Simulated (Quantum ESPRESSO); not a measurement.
# PtS: single-point calculation (part 1 of 2)

- system: PtS (4 atoms in the cell)
- method: Kohn-Sham DFT of a periodic cell, RPBE, DFT+U, PseudoDojo 0.4.1 SR LDA stringent, spin-polarised (Quantum ESPRESSO 7.5)

The structure was built on a prototype by a generator; it need not be a known phase.

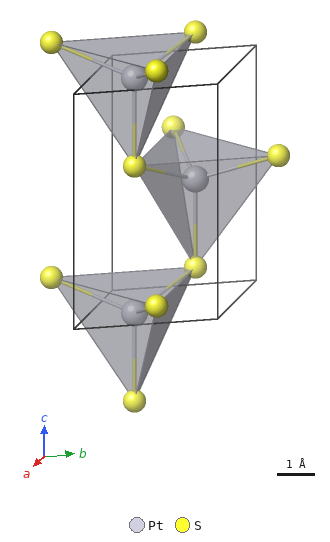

**Figure 1.** The structure as given in the input (polyhedral view of the cell of the calculation, seen slightly off an axis; polyhedra are completed across the faces of the cell). An atom can appear more than once, as a periodic image.

## Key numbers

- outcome: converged
- space group (tolerance 0.01 Å): P6₃mc (186)
- electrons treated: 48
- free energy: −7723.8913 eV
- Fermi energy: 7.983 eV
- gap on the k-point mesh: none (metallic)
- net moment of the cell: 0.00 μB
- integrated absolute moment: 0.00 μB
- pressure: −11.58 GPa
- largest force (length of the vector): 0.238 eV/Å
- hardware: 2 threads of Arm Neoverse V2, 24 GiB of memory available, shared host
- wall time: 65 s (CPU time 2.2 min)
- peak memory: 0.52 GiB

## Remarks

Further notes kept with the run: potentials made for another functional. Points of doubt noted for this run: coarse mesh; potentials made for another functional. Spin–orbit coupling is left out, which matters for Pt. The cell is under a tension of 11.6 GPa at this level, so it is not at its equilibrium volume.

## Input file
```
&CONTROL
  calculation = 'scf'
  prefix = 'pwscf'
  outdir = './tmp'
  pseudo_dir = './pseudo'
  tprnfor = .true.
  tstress = .true.
  disk_io = 'nowf'
/
&SYSTEM
  ibrav = 0
  nat = 4
  ntyp = 2
  ecutwfc = 76
  nbnd = 36
  input_dft = 'rpbe'
  occupations = 'smearing'
  smearing = 'gaussian'
  degauss = 0.00367493
  nspin = 2
  starting_magnetization(1) = 0.1111
  starting_magnetization(2) = 0
/
&ELECTRONS
  conv_thr = 1.6d-07
  electron_maxstep = 100
  mixing_beta = 0.7
  mixing_ndim = 20
/
ATOMIC_SPECIES
Pt   195.0840 Pt.upf
S     32.0600 S.upf
CELL_PARAMETERS angstrom
   4.0907346200    0.0000000000    0.0000000000
  -2.0453673100    3.5426801000    0.0000000000
   0.0000000000    0.0000000000    6.6996788200
ATOMIC_POSITIONS crystal
Pt     0.6666666667    0.3333333333    0.0000000000
Pt     0.3333333333    0.6666666667    0.5000000000
S      0.6666666667    0.3333333333    0.6252000000
S      0.3333333333    0.6666666667    0.1252000000
K_POINTS automatic
5 5 3 0 0 0
HUBBARD {ortho-atomic}
U Pt-5d 4.0
```

Run as:
```bash
OMP_NUM_THREADS=1 mpirun -n 2 pw.x -nk 2 -in pw.in > pw.out
```

## The program's output
```
This program is part of the open-source Quantum ESPRESSO suite
     for quantum simulation of materials; please cite
         "P. Giannozzi et al., J. Phys.:Condens. Matter 21 395502 (2009);
         "P. Giannozzi et al., J. Phys.:Condens. Matter 29 465901 (2017);
         "P. Giannozzi et al., J. Chem. Phys. 152 154105 (2020);
          URL
     in publications or presentations arising from this work. More details at

     IMPORTANT: XC functional enforced from input :
     Exchange-correlation= RPBE
                           (   1   4  44   4   0   0   0)
     Any further DFT definition will be discarded
     Please, verify this is what you really want

     Message from routine setup:
     using ibrav=0 with symmetry is DISCOURAGED, use correct ibrav instead

     K-points division:     npool     =       2
     Subspace diagonalization in iterative solution of the eigenvalue problem:
     a serial algorithm will be used

     G-vector sticks info
     --------------------
     sticks:   dense  smooth     PW     G-vecs:    dense   smooth      PW
     Sum        1261    1261    349                58751    58751    8725

     Using Slab Decomposition

     bravais-lattice index     =            0
     lattice parameter (alat)  =       7.7304  a.u.
     unit-cell volume          =     655.2150 (a.u.)^3
     number of atoms/cell      =            4
     number of atomic types    =            2
     number of electrons       =        48.00
     number of Kohn-Sham states=           36
     kinetic-energy cutoff     =      76.0000  Ry
     charge density cutoff     =     304.0000  Ry
     scf convergence threshold =      1.6E-07
     mixing beta               =       0.7000
     number of iterations used =           20  plain     mixing
     Exchange-correlation= RPBE
                           (   1   4  44   4   0   0   0)
     Hubbard projectors: ortho-atomic
     Hubbard parameters of DFT+U (Dudarev formulation) in eV:
     U(Pt-5d) =  4.0000

     Internal variables: lda_plus_u =T, lda_plus_u_kind = 0

     Internal variables: orbital_resolved =F, hub_pot_fix =F, apply_U = F

     celldm(1)=   7.730368  celldm(2)=   0.000000  celldm(3)=   0.000000
     celldm(4)=   0.000000  celldm(5)=   0.000000  celldm(6)=   0.000000

     crystal axes: (cart. coord. in units of alat)
               a(1) = (   1.000000   0.000000   0.000000 )
               a(2) = (  -0.500000   0.866025   0.000000 )
               a(3) = (   0.000000   0.000000   1.637769 )

     reciprocal axes: (cart. coord. in units 2 pi/alat)
               b(1) = (  1.000000  0.577350 -0.000000 )
               b(2) = (  0.000000  1.154701  0.000000 )
               b(3) = (  0.000000 -0.000000  0.610587 )

     PseudoPot. # 1 for Pt read from file:
     Pt.upf
     Pseudo is Norm-conserving + core correction, Zval = 18.0
     Generated using ONCVPSP code by D. R. Hamann
     Using radial grid of 1340 points,  8 beta functions with:
                l(1) =   0
                l(2) =   0
                l(3) =   1
                l(4) =   1
                l(5) =   2
                l(6) =   2
                l(7) =   3
                l(8) =   3

     PseudoPot. # 2 for S  read from file:
     S.upf
     Pseudo is Norm-conserving + core correction, Zval =  6.0
     Generated using ONCVPSP code by D. R. Hamann
     Using radial grid of 1132 points,  6 beta functions with:
                l(1) =   0
                l(2) =   0
                l(3) =   1
                l(4) =   1
                l(5) =   2
                l(6) =   2

     atomic species   valence    mass     pseudopotential
     Pt               18.00   195.08400     Pt( 1.00)
     S                 6.00    32.06000     S ( 1.00)

     Starting magnetic structure
     atomic species   magnetization
     Pt              0.111
     S               0.000

     12 Sym. Ops. (no inversion) found ( 6 have fractional translation)

   Cartesian axes

     site n.     atom                  positions (alat units)
         1        Pt     tau(   1) = (   0.5000000   0.2886751   0.0000000  )
         2        Pt     tau(   2) = (  -0.0000000   0.5773503   0.8188846  )
         3        S      tau(   3) = (   0.5000000   0.2886751   1.0239333  )
         4        S      tau(   4) = (  -0.0000000   0.5773503   0.2050487  )

     number of k points=    10  Gaussian smearing, width (Ry)=  0.0037
                       cart. coord. in units 2pi/alat
        k(    1) = (   0.0000000   0.0000000   0.0000000), wk =   0.0133333
        k(    2) = (   0.0000000   0.0000000   0.2035289), wk =   0.0266667
        k(    3) = (   0.0000000   0.2309401   0.0000000), wk =   0.0800000
        k(    4) = (   0.0000000   0.2309401   0.2035289), wk =   0.1600000
        k(    5) = (   0.0000000   0.4618802   0.0000000), wk =   0.0800000
        k(    6) = (   0.0000000   0.4618802   0.2035289), wk =   0.1600000
        k(    7) = (   0.2000000   0.3464102   0.0000000), wk =   0.0800000
        k(    8) = (   0.2000000   0.3464102   0.2035289), wk =   0.1600000
        k(    9) = (   0.2000000   0.5773503   0.0000000), wk =   0.0800000
        k(   10) = (   0.2000000   0.5773503   0.2035289), wk =   0.1600000

     Dense  grid:    58751 G-vectors     FFT dimensions: (  45,  45,  72)

     Generating pointlists ...
     new r_m :   0.2527 (alat units)  1.9537 (a.u.) for type    1
     new r_m :   0.2527 (alat units)  1.9537 (a.u.) for type    2

     Initial potential from superposition of free atoms

     starting charge      47.9997, renormalised to      48.0000

     STARTING HUBBARD OCCUPATIONS:

     =================== HUBBARD OCCUPATIONS ===================
     ------------------------ ATOM    1 ------------------------
     Tr[ns(  1)] (up, down, total) =   5.00000  4.00000  9.00000
     Atomic magnetic moment for atom   1 =   1.00000
     SPIN  1
     eigenvalues:
       1.000  1.000  1.000  1.000  1.000
     eigenvectors (columns):
       1.000  0.000  0.000  0.000  0.000
       0.000  1.000  0.000  0.000  0.000
       0.000  0.000  1.000  0.000  0.000
       0.000  0.000  0.000  1.000  0.000
       0.000  0.000  0.000  0.000  1.000
     occupation matrix ns (before diag.):
       1.000  0.000  0.000  0.000  0.000
       0.000  1.000  0.000  0.000  0.000
       0.000  0.000  1.000  0.000  0.000
       0.000  0.000  0.000  1.000  0.000
       0.000  0.000  0.000  0.000  1.000
     SPIN  2
     eigenvalues:
       0.800  0.800  0.800  0.800  0.800
     eigenvectors (columns):
       1.000  0.000  0.000  0.000  0.000
       0.000  1.000  0.000  0.000  0.000
       0.000  0.000  1.000  0.000  0.000
       0.000  0.000  0.000  1.000  0.000
       0.000  0.000  0.000  0.000  1.000
     occupation matrix ns (before diag.):
       0.800  0.000  0.000  0.000  0.000
       0.000  0.800  0.000  0.000  0.000
       0.000  0.000  0.800  0.000  0.000
       0.000  0.000  0.000  0.800  0.000
       0.000  0.000  0.000  0.000  0.800
     ------------------------ ATOM    2 ------------------------
     Tr[ns(  2)] (up, down, total) =   5.00000  4.00000  9.00000
     Atomic magnetic moment for atom   2 =   1.00000
     SPIN  1
     eigenvalues:
       1.000  1.000  1.000  1.000  1.000
     eigenvectors (columns):
       1.000  0.000  0.000  0.000  0.000
       0.000  1.000  0.000  0.000  0.000
       0.000  0.000  1.000  0.000  0.000
       0.000  0.000  0.000  1.000  0.000
       0.000  0.000  0.000  0.000  1.000
     occupation matrix ns (before diag.):
       1.000  0.000  0.000  0.000  0.000
       0.000  1.000  0.000  0.000  0.000
       0.000  0.000  1.000  0.000  0.000
       0.000  0.000  0.000  1.000  0.000
       0.000  0.000  0.000  0.000  1.000
     SPIN  2
     eigenvalues:
       0.800  0.800  0.800  0.800  0.800
     eigenvectors (columns):
       1.000  0.000  0.000  0.000  0.000
       0.000  1.000  0.000  0.000  0.000
       0.000  0.000  1.000  0.000  0.000
       0.000  0.000  0.000  1.000  0.000
       0.000  0.000  0.000  0.000  1.000
     occupation matrix ns (before diag.):
       0.800  0.000  0.000  0.000  0.000
       0.000  0.800  0.000  0.000  0.000
       0.000  0.000  0.800  0.000  0.000
       0.000  0.000  0.000  0.800  0.000
       0.000  0.000  0.000  0.000  0.800

     Number of occupied Hubbard levels =   18.0000

     Atomic wfc used for Hubbard projectors are orthogonalized

     Starting wfcs are   28 randomized atomic wfcs +    8 random wfcs

     Self-consistent Calculation

     iteration #  1     ecut=    76.00 Ry     beta= 0.70
     Davidson diagonalization with overlap
     ethr =  1.00E-02,  avg # of iterations =  5.5

     =================== HUBBARD OCCUPATIONS ===================
     ------------------------ ATOM    1 ------------------------
     Tr[ns(  1)] (up, down, total) =   4.79235  4.06780  8.86014
     Atomic magnetic moment for atom   1 =   0.72455
     SPIN  1
     eigenvalues:
       0.939  0.939  0.947  0.984  0.984
     eigenvectors (columns):
       0.000  0.000  1.000 -0.000 -0.000
       0.200  0.566 -0.000 -0.678  0.425
       0.566 -0.200 -0.000 -0.425 -0.678
      -0.754  0.267  0.000 -0.319 -0.508
      -0.267 -0.754  0.000 -0.508  0.319
     occupation matrix ns (before diag.):
       0.947  0.000  0.000  0.000  0.000
       0.000  0.968  0.000 -0.000  0.022
       0.000  0.000  0.968  0.022  0.000
       0.000 -0.000  0.022  0.955 -0.000
       0.000  0.022  0.000 -0.000  0.955
     SPIN  2
     eigenvalues:
       0.739  0.739  0.759  0.916  0.916
     eigenvectors (columns):
       0.000 -0.000  1.000 -0.000  0.000
       0.202 -0.507 -0.000 -0.768 -0.336
       0.507  0.202 -0.000 -0.336  0.768
      -0.779 -0.310  0.000 -0.219  0.500
      -0.310  0.779  0.000 -0.500 -0.219
     occupation matrix ns (before diag.):
       0.759  0.000  0.000  0.000  0.000
       0.000  0.863  0.000 -0.000  0.081
       0.000  0.000  0.863  0.081  0.000
       0.000 -0.000  0.081  0.791 -0.000
       0.000  0.081  0.000 -0.000  0.791
     ------------------------ ATOM    2 ------------------------
     Tr[ns(  2)] (up, down, total) =   4.79235  4.06780  8.86014
     Atomic magnetic moment for atom   2 =   0.72455
     SPIN  1
     eigenvalues:
       0.939  0.939  0.947  0.984  0.984
     eigenvectors (columns):
      -0.000  0.000 -1.000  0.000  0.000
       0.365  0.476 -0.000 -0.086 -0.796
       0.476 -0.365 -0.000 -0.796  0.086
       0.635 -0.486 -0.000  0.596 -0.064
       0.486  0.635 -0.000  0.064  0.596
     occupation matrix ns (before diag.):
       0.947  0.000  0.000  0.000  0.000
       0.000  0.968  0.000 -0.000 -0.022
       0.000  0.000  0.968 -0.022  0.000
       0.000 -0.000 -0.022  0.955 -0.000
       0.000 -0.022  0.000 -0.000  0.955
     SPIN  2
     eigenvalues:
       0.739  0.739  0.759  0.916  0.916
     eigenvectors (columns):
      -0.000  0.000 -1.000  0.000  0.000
       0.320  0.442 -0.000  0.173 -0.820
       0.442 -0.320 -0.000 -0.820 -0.173
       0.679 -0.492 -0.000  0.534  0.112
       0.492  0.679 -0.000 -0.112  0.534
     occupation matrix ns (before diag.):
       0.759  0.000  0.000  0.000  0.000
       0.000  0.863  0.000 -0.000 -0.081
       0.000  0.000  0.863 -0.081  0.000
       0.000 -0.000 -0.081  0.791 -0.000
       0.000 -0.081  0.000 -0.000  0.791

     Number of occupied Hubbard levels =   17.7203

     Threshold (ethr) on eigenvalues was too large:
     Diagonalizing with lowered threshold

     Davidson diagonalization with overlap
     ethr =  2.22E-04,  avg # of iterations =  6.0

     total energy              =    -567.63459764 Ry
     estimated scf accuracy    <       0.10785718 Ry

     total magnetization       =     2.23 Bohr mag/cell
     absolute magnetization    =     2.23 Bohr mag/cell

     iteration #  2     ecut=    76.00 Ry     beta= 0.70
     Davidson diagonalization with overlap
     ethr =  2.25E-04,  avg # of iterations =  2.0

     total energy              =    -567.64177211 Ry
     estimated scf accuracy    <       0.23183128 Ry

     total magnetization       =     1.08 Bohr mag/cell
     absolute magnetization    =     1.08 Bohr mag/cell

     iteration #  3     ecut=    76.00 Ry     beta= 0.70
     Davidson diagonalization with overlap
     ethr =  2.25E-04,  avg # of iterations =  2.0

     total energy              =    -567.68647824 Ry
     estimated scf accuracy    <       0.00975116 Ry

     total magnetization       =     1.24 Bohr mag/cell
     absolute magnetization    =     1.24 Bohr mag/cell

     iteration #  4     ecut=    76.00 Ry     beta= 0.70
     Davidson diagonalization with overlap
     ethr =  2.03E-05,  avg # of iterations =  4.0

     total energy              =    -567.69344257 Ry
     estimated scf accuracy    <       0.00202156 Ry

     total magnetization       =     0.72 Bohr mag/cell
     absolute magnetization    =     0.73 Bohr mag/cell

     iteration #  5     ecut=    76.00 Ry     beta= 0.70
     Davidson diagonalization with overlap
     ethr =  4.21E-06,  avg # of iterations =  5.0

     total energy              =    -567.69432192 Ry
     estimated scf accuracy    <       0.00056671 Ry

     total magnetization       =     0.58 Bohr mag/cell
     absolute magnetization    =     0.59 Bohr mag/cell

     iteration #  6     ecut=    76.00 Ry     beta= 0.70
     Davidson diagonalization with overlap
     ethr =  1.18E-06,  avg # of iterations =  3.2

     total energy              =    -567.69517513 Ry
     estimated scf accuracy    <       0.00018595 Ry

     total magnetization       =     0.35 Bohr mag/cell
     absolute magnetization    =     0.35 Bohr mag/cell

     iteration #  7     ecut=    76.00 Ry     beta= 0.70
     Davidson diagonalization with overlap
     ethr =  3.87E-07,  avg # of iterations =  1.3

     total energy              =    -567.69527821 Ry
     estimated scf accuracy    <       0.00011679 Ry

     total magnetization       =     0.28 Bohr mag/cell
     absolute magnetization    =     0.29 Bohr mag/cell

     iteration #  8     ecut=    76.00 Ry     beta= 0.70
     Davidson diagonalization with overlap
     ethr =  2.43E-07,  avg # of iterations =  2.0

     total energy              =    -567.69540016 Ry
     estimated scf accuracy    <       0.00001449 Ry

     total magnetization       =     0.21 Bohr mag/cell
     absolute magnetization    =     0.21 Bohr mag/cell

     iteration #  9     ecut=    76.00 Ry     beta= 0.70
     Davidson diagonalization with overlap
     ethr =  3.02E-08,  avg # of iterations =  2.0

     total energy              =    -567.69538778 Ry
     estimated scf accuracy    <       0.00001953 Ry
```
